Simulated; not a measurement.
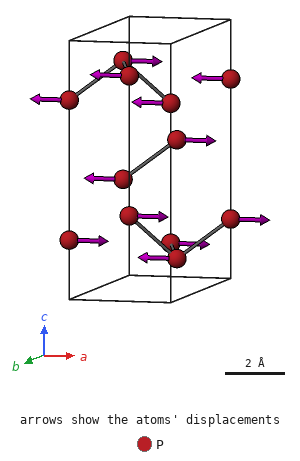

The lowest optical mode of solid P (a generated structure), space group R-3m (No. 166), at the zone centre. Displacements are drawn as purple arrows; their common scale and sign are arbitrary. The picture is a ball-and-stick view of the conventional cell (3 times the calculation's cell), seen from a free direction. Lengths and directions refer to the drawn axes.

Computed with DFT PBE, scalar-relativistic, plane waves, PAW. Set-up: plane-wave cutoff 420 eV; k-point mesh 21 × 21 × 21; occupations fermi dirac; smearing width 0.15 eV; no spin polarisation.

The frequencies depend somewhat on the k-mesh and the smearing.

**Is this crystal at a minimum with respect to the drawn distortion?**

Yes: this softest mode has a real frequency, and so have all others here. That speaks for this wave vector alone: the rest of the zone isn't judged here. This is the E_g mode (doubly degenerate; one member of the set is drawn) at 263 cm⁻¹, the lowest optical level, Raman-active by symmetry. All motion is along a; atoms of one kind move against one another, with no net shift of their sublattice.

Run time: the PBE phonon run behind this took 3.3 min of wall time on one thread of Arm Neoverse V2, with a peak memory of 1.8 GiB. Launch command: `dft run input.yaml --threads 1 --pin off --max-ram 2048MiB --backend cpu --events-out ev --progress --plain --runs-dir out`. The host was shared, and the program was a development build.
